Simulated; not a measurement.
System: TiSb, space group P6_3/mmc (No. 194) (cell built by us, not taken from a database).

The given structure:
```xyz
4
Lattice="3.9793 0.0000 0.0000 -1.9897 3.4462 0.0000 0.0000 0.0000 6.2098" Properties=species:S:1:pos:R:3 pbc="T T T"
Ti    0.0000    0.0000    0.0000
Ti    0.0000    0.0000    3.1049
Sb    0.0000    2.2975    1.5525
Sb    1.9897    1.1487    4.6574
```

Input of one of the runs behind the figure:
```
crystal:
  lattice:
    - [3.9793029548, 0.0, 0.0]
    - [-1.9896514774, 3.4461774482, 0.0]
    - [0.0, 0.0, 6.2098031572]
  atoms:
    - { symbol: Ti, position: [0.0, 0.0, 0.0] }
    - { symbol: Ti, position: [0.0, 0.0, 0.5] }
    - { symbol: Sb, position: [0.3333333333, 0.6666666667, 0.25] }
    - { symbol: Sb, position: [0.6666666667, 0.3333333333, 0.75] }
basis:
  ecutwfc: 420
  ecutrho_ratio: 4
kpoints:
  mp_grid: { grid: [10, 10, 6] }
  band_path:
    path:
      - [[0.0, 0.0, 0.0], [0.5, 0.0, 0.0], [0.33333333, 0.33333333, 0.0], [0.0, 0.0, 0.0], [0.0, 0.0, 0.5], [0.5, 0.0, 0.5], [0.33333333, 0.33333333, 0.5], [0.0, 0.0, 0.5]]
      - [[0.5, 0.0, 0.5], [0.5, 0.0, 0.0]]
      - [[0.33333333, 0.33333333, 0.5], [0.33333333, 0.33333333, 0.0]]
    npoints: 14
hamiltonian:
  xc: pbesol
scf:
  occupations: { method: gaussian, width: 0.05 }
  n_extra_bands: 17
output:
  forces: true
  stress: true
  eigenvalues: true
  populations: true
  dos: { projected: true, de: 0.02, nscf_kmesh: { grid: [15, 15, 9] } }
  bader: false
  write_density: true
  write_potential: true
  elf: true
  volumetric_format: npy
```

Run as:
```bash
dft run input.yaml --threads 4 --pin off --max-ram 4096MiB --backend cpu --events-out ev --progress --plain --runs-dir out
```

Calculation: plane-wave density functional theory, PAW datasets, Gaussian smearing 0.05 eV: equation of state, the given cell scaled in volume with shape and atoms relaxed at each volume (as far as symmetry leaves them free); third-order Birch-Murnaghan fit. Level: PBEsol, no spin polarisation.

PAW set soft_2; wave cutoff 420 eV; k mesh 10×10×6; symmetry use detected.

V(given) is 21.29 Å³/atom.

Describe the result: the energy above the given cell and pressure against V/V(given). The V/V(given) takes the values 0.96, 0.98, 1.00, 1.02, 1.04.

A third-order Birch–Murnaghan fit gives V0 = 21.29 Å³/atom, B0 = 98.3 GPa and B′ = 4.3. The energy above the given cell is 11.16 meV/atom at V/V(given) 0.96 and 9.80 meV/atom at 1.04; the lowest computed point is at V/V(given) 1.00 (0.00 meV/atom), and no other minimum shows among the points. The pressure falls from 4.369 GPa at V/V(given) 0.96 to −3.539 GPa at 1.04, and changes sign near 1.00. The solid is metallic at every point.

```tsv
V/V(given)	energy above the given cell (meV/atom)	pressure (GPa)
0.96	11.16	4.369
0.98	2.68	2.074
1.00	0.00	0.003
1.02	2.55	-1.863
1.04	9.80	-3.539
```

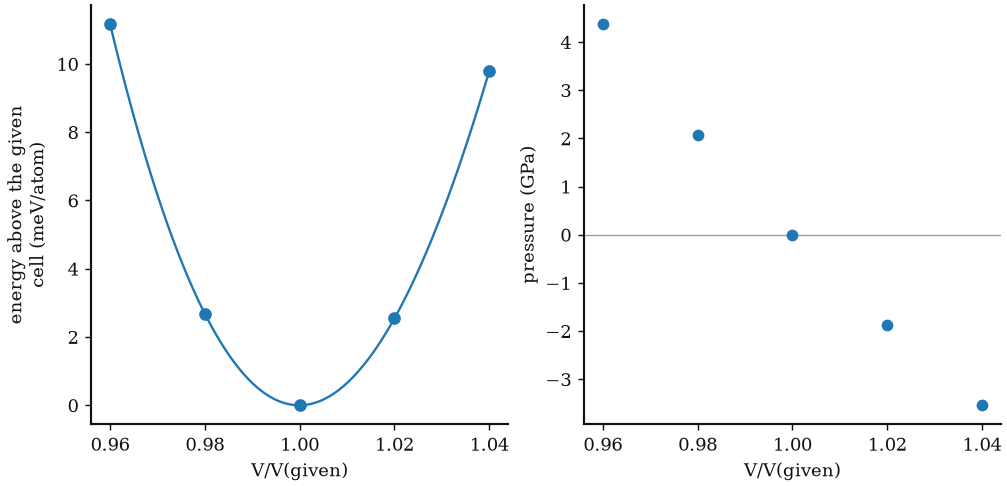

Wall time of the runs with 4 atoms in the input, where recorded: PBEsol fixed-volume relaxation (4 runs), 14 to 16 s each; PBEsol single point, 21 s. They ran on 4 threads (processor not recorded). The times give a sense of scale, and aren't a controlled comparison. The program was a development build.
